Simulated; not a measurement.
**CaS: density, localisation and related maps**

```cif
data_structure
_symmetry_space_group_name_H-M 'P 1'
_symmetry_Int_Tables_number 1
_cell_length_a 3.4895
_cell_length_b 3.4895
_cell_length_c 3.4895
_cell_angle_alpha 90.000
_cell_angle_beta 90.000
_cell_angle_gamma 90.000
_cell_volume 42.49
loop_
_atom_site_label
_atom_site_type_symbol
_atom_site_fract_x
_atom_site_fract_y
_atom_site_fract_z
_atom_site_occupancy
Ca1 Ca 0.00000 0.00000 0.00000 1
S1 S 0.50000 0.50000 0.50000 1
```

Space group Pm-3m; started from the CsCl prototype, which need not be the ambient phase.

The calculation used an electronic-structure code, DFT r2SCAN, scalar-relativistic, plane waves, PAW.

Core electrons are frozen (PAW), and the valence fields are smoothed inside the atomic spheres.

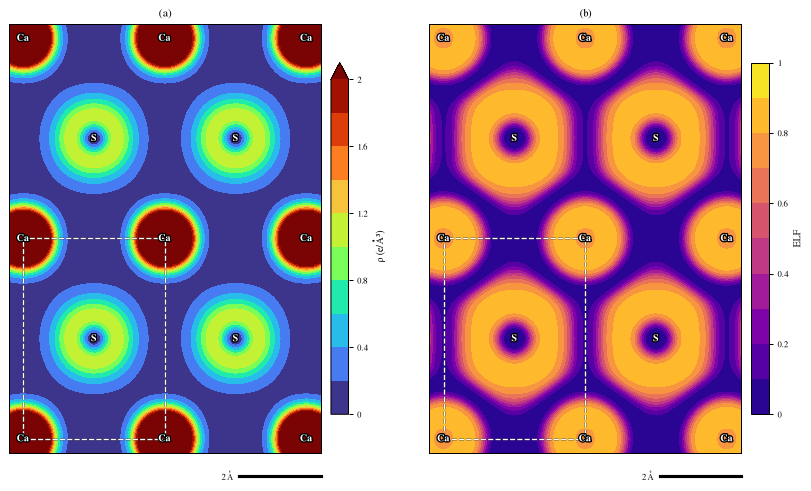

Figure 1. (a) valence electron density; (b) ELF on the (101) plane of the conventional cell.

What does the map show?

The plane passes through Ca and S nuclei.
Ca–S (3.02 Å): ρ at the midpoint is about 0.15 e/Å³, with its minimum of 0.13 e/Å³ about 1.4 Å from Ca; the ELF peaks at about 0.85 in the valence shell of S, 0.9 Å from its nucleus, and is about 0.30 at the midpoint (an ionic contact with no shared pair).
Between the atoms the lowest density in this plane is 0.03 e/Å³.
The features right at Ca lie inside the PAW spheres, where the map follows smoothed inner orbitals and isn't to be read closely.

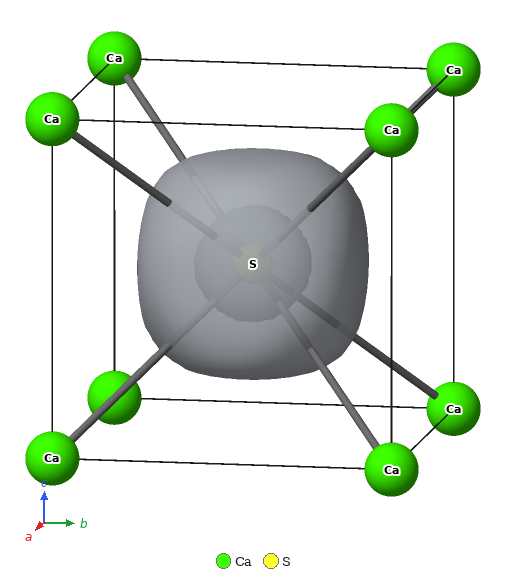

Figure 2. Isosurface of the ELF at 0.75 (grey), seen slightly off an axis. Core shells and regions of very low density are left out. Sticks mark near contacts.

Where are the electrons localised?

The surface consists of one region wrapped around S (its valence shell), counted in one cell of 2 atoms. Regions shared between cells count once.

Metal or insulator at this level of theory?

It is gapped, with a Kohn–Sham gap of 1.8 eV on the k-point mesh, an upper bound to the gap of this method.

Time and hardware: the r2SCAN single point behind this (2 atoms in its input) took 3 s (wall time) on 2 threads of Arm Neoverse V1, with a peak memory of 0.4 GiB. Command: `dft run input.yaml --threads 2 --pin off --max-ram 2662MiB --backend cpu --events-out ev --progress --plain --runs-dir out`. The host was shared, and the program was a development build.
